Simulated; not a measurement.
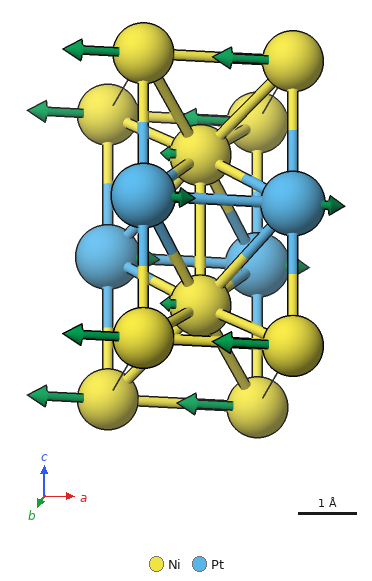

The lowest optical mode of a crystal of Ni₃Pt (a generated structure), space group Pmmm (No. 47), at the zone centre. Displacements are drawn as green arrows; their common scale and sign are arbitrary. Style: ball-and-stick. Shown: the cell of the calculation, from a free direction.

The calculation used DFT PBE, scalar-relativistic, plane waves, PAW. Set-up: plane-wave cutoff 420 eV; k-point mesh 18 × 14 × 10; occupations gaussian; smearing width 0.2 eV; collinear spin.

The frequencies depend somewhat on the k-mesh and the smearing.

**Is this crystal at a minimum with respect to the drawn distortion?**

Yes: this softest mode has a real frequency, and so have all others here. That speaks for this wave vector alone: the rest of the zone isn't judged here. This is the B₃u mode at 110 cm⁻¹, the lowest optical level, infrared-active by symmetry. The Ni (1a) and Ni (2t) sublattices move against the Pt sublattice, along a; the kinetic energy is shared as Ni 61 %, Pt 39 %. In this calculation the crystal has no gap, so free carriers would screen its infrared response.

Cost: the PBE phonon run behind this took 27 min of wall time on 4 threads of Intel Xeon at 2.5 GHz (Skylake/Cascade Lake), with a peak memory of 4.7 GiB. The command was `dft run input.yaml --threads 4 --pin off --max-ram 8192MiB --backend cpu --events-out ev --progress --plain --runs-dir out`. The host was shared with other jobs. The program was a development build.
